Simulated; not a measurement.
System: antifluorite-type Li$_{2}$O, space group Fm-3m (No. 225), 3 atoms in the primitive cell, relaxed with r2SCAN; unstrained, cubic a = 4.573 Å. The cell is strained biaxially in the xy plane; the length along z is relaxed again with r2SCAN. Points keep the names of the unstrained cell; those that the strain makes unlike carry their directions on the cubic axes x, y, z. Level of theory: PBE, built-in PAW set, no spin polarisation, no spin-orbit coupling, 10×10×10 k mesh, 420 eV cutoff, Fermi-Dirac smearing of 0.02 eV.

At 0 % the lowest conduction levels at the points plotted lie 5.05 eV (X [001]), 5.05 eV (X [100]/[010]) and 5.49 eV (Γ) above the valence top at Γ.

Q: How does each level move from −2.31 % to +4.86 %?

A: X [001] falls by 0.47 eV, X [100]/[010] falls by 0.24 eV and Γ falls by 1.02 eV. Unstrained, the X points are equivalent. At +4.86 % the lowest conduction level is 4.70 eV at X [001] and 4.83 eV at X [100]/[010] above the valence top, a splitting of 0.13 eV, or 26 meV for each 1 % of strain on average.

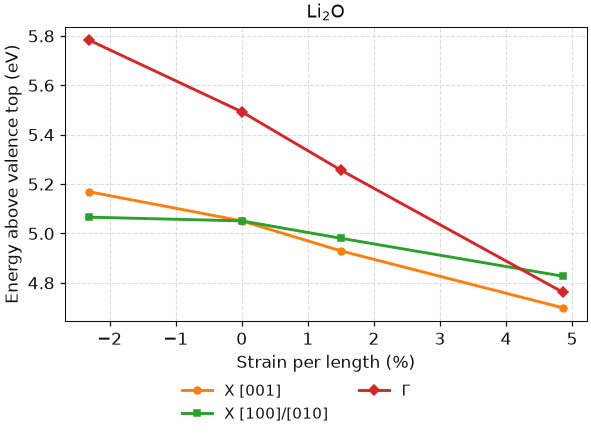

Lowest conduction level at each named k point, counted from the valence-band top at Γ.

| strain | X [001] (eV) | X [100]/[010] (eV) | Γ (eV) |
| --- | --- | --- | --- |
| −2.31 % | 5.17 | 5.07 | 5.78 |
| 0 % | 5.05 | 5.05 | 5.49 |
| +1.5 % | 4.93 | 4.98 | 5.26 |
| +4.86 % | 4.70 | 4.83 | 4.76 |

The strain splits the threefold valence top at Γ, and levels count from its highest part. LDA, GGA and most meta-GGA functionals understate gaps. The cell was built by a generator and needn't be a form met in nature.

Run times: 4 timed runs behind this (PBE single point; inputs of 3 atoms) needed 0.76 to 1.8 s of wall time each, on 2 to 4 threads (processor not recorded). The program was a development build.
